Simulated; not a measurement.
# A series of single points on BaZrO3

System: BaZrO3 (Pm-3m, 5 atoms in the cell).
Method: DFT PBE, spin-orbit coupling, plane waves, PAW.

The 7 runs differ only in the geometry, by an even scaling of the cell at fixed fractional positions.

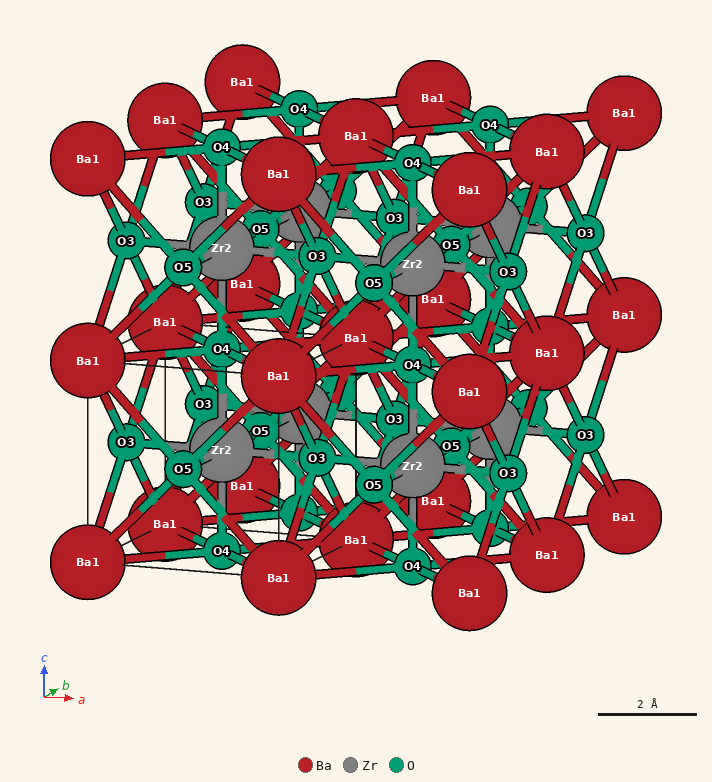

Figure 1. The structure of run 4 (ball-and-stick view of the cell of the calculation, repeated 2 × 2 × 2, seen slightly off an axis; atoms are numbered from 1 in the order of the input).

## Input of run 4
```yaml
crystal:
  lattice:
    - [4.2271748875, 0.0, 0.0]
    - [0.0, 4.2271748875, 0.0]
    - [0.0, 0.0, 4.2271748875]
  atoms:
    - { symbol: Ba, position: [0.0, 0.0, 0.0] }
    - { symbol: Zr, position: [0.5, 0.5, 0.5] }
    - { symbol: O, position: [0.0, 0.5, 0.5] }
    - { symbol: O, position: [0.5, 0.5, 0.0] }
    - { symbol: O, position: [0.5, 0.0, 0.5] }
basis:
  ecutwfc: 420
  ecutrho_ratio: 4
kpoints:
  mp_grid: { grid: [6, 6, 6] }
hamiltonian:
  xc: pbe
scf:
  occupations: { method: gaussian, width: 0.05 }
output:
  forces: true
  stress: true
  eigenvalues: true
  populations: true
magnetization:
  noncollinear: true
  spin_orbit: true
```

Command:
```bash
dft run input.yaml --threads 4 --pin off --max-ram 7168MiB --backend cpu --events-out ev --progress --plain --runs-dir out
```

Run 6 differs from it as follows:
```diff
-    - [4.2271748875, 0.0, 0.0]
-    - [0.0, 4.2271748875, 0.0]
-    - [0.0, 0.0, 4.2271748875]
+    - [4.255170239, 0.0, 0.0]
+    - [0.0, 4.255170239, 0.0]
+    - [0.0, 0.0, 4.255170239]
```

## Results, with one run withheld

```tsv
run	volume per atom (Å³)	free energy per atom, from the lowest run given (meV)	pressure (GPa)	gap on the mesh (eV)
1	14.503	12.11	6.69	3.24
2	14.805	2.90	3.16	3.20
3	15.060	0.09	0.47	3.16
4	15.107	0.00	0.00	3.15
5	15.120	0.01	−0.13	3.15
6	15.409	?	?	?
7	16.165	30.57	−8.71	2.98
```

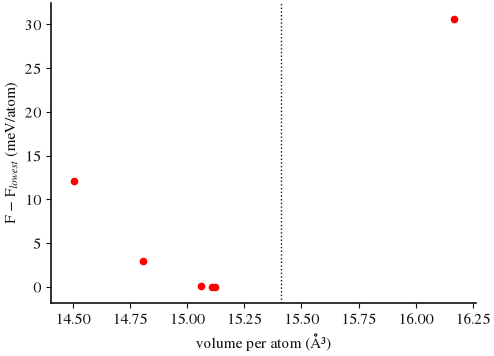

Figure 2. Free energy per atom of the runs given; the dotted line marks run 6.

Fit the runs given and predict run 6.

A cubic polynomial in V^(−2/3) (the Birch–Murnaghan form), fitted to the 6 runs given, misses them by at most 0.02 meV per atom. With x = V^(−2/3) − 0.16360 Å⁻², it reads F = 0.010008 − 57.183 x + 5.922e+05 x² + 1.1029e+06 x³ (meV per atom). At run 6 it gives 2.75 meV per atom, and the run itself gives 2.69. The slope of the fit gives a pressure −dF/dV of −2.84 GPa there, and the run prints −2.83 GPa. The fit has its minimum at 15.105 Å³ per atom, where V d²F/dV² gives 150 GPa: the bulk modulus at this level, since symmetry fixes the shape and the positions. The gap on the mesh goes, without turning, from 3.24 eV in run 1 to 2.98 eV in run 7; run 6 has 3.10 eV. These are gaps of this functional on this mesh, which can miss the band edges; they aren't the measured gap.

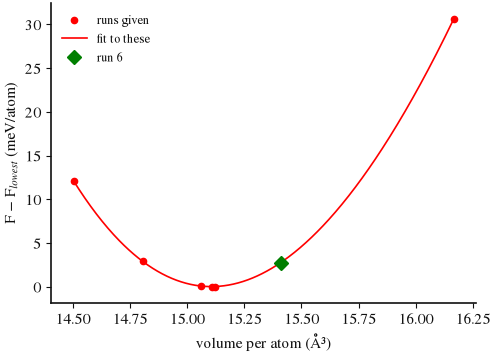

Figure 3. The fit and the withheld run.

## Output, shortened to warnings, some set-up lines, iterations and results (run 6)
```
Basis set: ecut = 420 eV, 1503 PW (Γ), exchange–correlation on 60×60×60 points (8 copies of the dense FFT grid, shifted against one another)
Symmetry: 48 space group operations + 48 with time reversal
k-points: 20 of 216
Initial density: superposition of atomic densities (chi_scale 0.1, normalization cell, long waves kept (reshape's long-wave potential 0.00 eV rms))
[...]
SCF iter   1: F=—  HF=-11850.425546 eV  |F-HF|=—  |Δ(HF+E_count)|=         —  Δρ=5.04e-2  dr2=1.39e0  dr2_m=0.00e0 (ungated)  ethr=3.10e-3  |M|=0.00e0 ∫|m|=0.00e0 μB  …
SCF iter   2: F=—  HF=-11850.302238 eV  |F-HF|=—  |Δ(HF+E_count)|=   1.23e-1  Δρ=3.07e-2  dr2=6.16e-1  dr2_m=0.00e0 (ungated)  ethr=3.10e-3  |M|=0.00e0 ∫|m|=0.00e0 μB  …
SCF iter   3: F=—  HF=-11850.287996 eV  |F-HF|=—  |Δ(HF+E_count)|=   1.42e-2  Δρ=1.30e-2  dr2=1.03e-1  dr2_m=0.00e0 (ungated)  ethr=1.54e-3  |M|=0.00e0 ∫|m|=0.00e0 μB  …
SCF iter   4: F=—  HF=-11850.295132 eV  |F-HF|=—  |Δ(HF+E_count)|=   7.14e-3  Δρ=3.08e-3  dr2=4.13e-3  dr2_m=0.00e0 (ungated)  ethr=2.56e-4  |M|=0.00e0 ∫|m|=0.00e0 μB  …
SCF iter   5: F=—  HF=-11850.299796 eV  |F-HF|=—  |Δ(HF+E_count)|=   4.66e-3  Δρ=3.51e-4  dr2=7.10e-5  dr2_m=0.00e0 (ungated)  ethr=1.03e-5  |M|=0.00e0 ∫|m|=0.00e0 μB  …
SCF iter   6: F=—  HF=-11850.299935 eV  |F-HF|=—  |Δ(HF+E_count)|=   1.39e-4  Δρ=7.99e-5  dr2=6.52e-6  dr2_m=0.00e0 (ungated)  ethr=1.77e-7  |M|=0.00e0 ∫|m|=0.00e0 μB  …
SCF iter   7: F=—  HF=-11850.299944 eV  |F-HF|=—  |Δ(HF+E_count)|=   9.10e-6  Δρ=2.21e-5  dr2=3.71e-7  dr2_m=0.00e0 (ungated)  ethr=1.63e-8  |M|=0.00e0 ∫|m|=0.00e0 μB  …
SCF iter   8: F=-11850.299945 eV  HF=-11850.299945 eV  |F-HF|=1.16e-8  |Δ(HF+E_count)|=   3.29e-7  Δρ=3.66e-6  dr2=9.37e-9  dr2_m=0.00e0 (ungated)  ethr=2.50e-10  |M|=0.00e0 …
SCF 1 converged in 8 iterations: F = -11850.299945 eV  dr2 = 9.37e-9
SCF converged after 8 iterations
Magnetization: |M| = 0.0000 μB,  M = (+0.0000, +0.0000, +0.0000) μB
Absolute magnetization: 0.0000 μB (∫|m|)
  site 0: m = (+0.0000, +0.0000, +0.0000) μB, |m| = 0.0000 μB  (R = 1.24 Å)
  site 1: m = (+0.0000, +0.0000, +0.0000) μB, |m| = 0.0000 μB  (R = 0.88 Å)
  site 2: m = (+0.0000, +0.0000, +0.0000) μB, |m| = 0.0000 μB  (R = 0.88 Å)
  site 3: m = (+0.0000, +0.0000, +0.0000) μB, |m| = 0.0000 μB  (R = 0.88 Å)
  site 4: m = (+0.0000, +0.0000, +0.0000) μB, |m| = 0.0000 μB  (R = 0.88 Å)
Free energy (F): -11850.299945 eV
Harris-Foulkes:  -11850.299945 eV  (|F-HF|=1.16e-8)
Internal energy: -11850.299945 eV  (E = F + TS)
E sigma→0 (E₀):  -11850.299945 eV
Fermi energy:    10.803092 eV
--- Per-component energies (eV) ---
  E_band       = -116.787982
  E_kinetic    = 1028.378236
  E_local      = -1991.599602  (includes V_loc(G=0)·N_el)
  E_nonlocal   = 275.682067
  E_hartree    = 702.549256
  E_xc         = -554.685498
  E_vxc        = -613.539443  (∫ρ·V_xc dr)
  E_paw        = -8657.263098  (= ΣΔE_a)
  E_vpaw       = -220.814165  (= ΣTr[D̂ρ^β])
  E_aug_tail   = 0.007329  (compensation charges beyond the density's cutoff)
  E_ewald      = -2653.368635
  E_smearing   = -0.000000  (= −TS)
  E_closure    = 0.000000  (closes the sum)
  Σ components = -11850.299945   (vs F -11850.299945, Δ=0.00e0)
--- Forces (eV/Å), atoms counted from 1 ---
  atom   1  Ba    -0.00000000    -0.00000000     0.00000000
  atom   2  Zr     0.00000000    -0.00000000     0.00000000
  atom   3  O      0.00000000     0.00000000     0.00000000
  atom   4  O     -0.00000000     0.00000000     0.00000000
  atom   5  O     -0.00000000    -0.00000000     0.00000000
  max |Σ_I F_I| component: 2.06e-29 eV/Å
--- Stress (GPa, compression-positive) ---
       -2.832738      -0.000000       0.000000
        0.000000      -2.832738       0.000000
        0.000000       0.000000      -2.832738
  P = ⅓ Tr σ = -2.8327 GPa (-28.327 kbar)
--- Löwdin populations: 5 sites ---
  site symbol       q [e]
     0     Ba      8.2134
     1     Zr     10.7554
     2      O      6.8850
     3      O      6.8850
     4      O      6.8850
  spilling = 0.009408 (of n_electrons = 40.000000)
```

Timing: 7 timed runs behind this (PBE single point with spin-orbit coupling; inputs of 5 atoms) needed 9.1 to 10 s of wall time each (median 9.7 s), on 4 threads of Arm Neoverse N1. The hosts were shared with other jobs. The program was a development build.
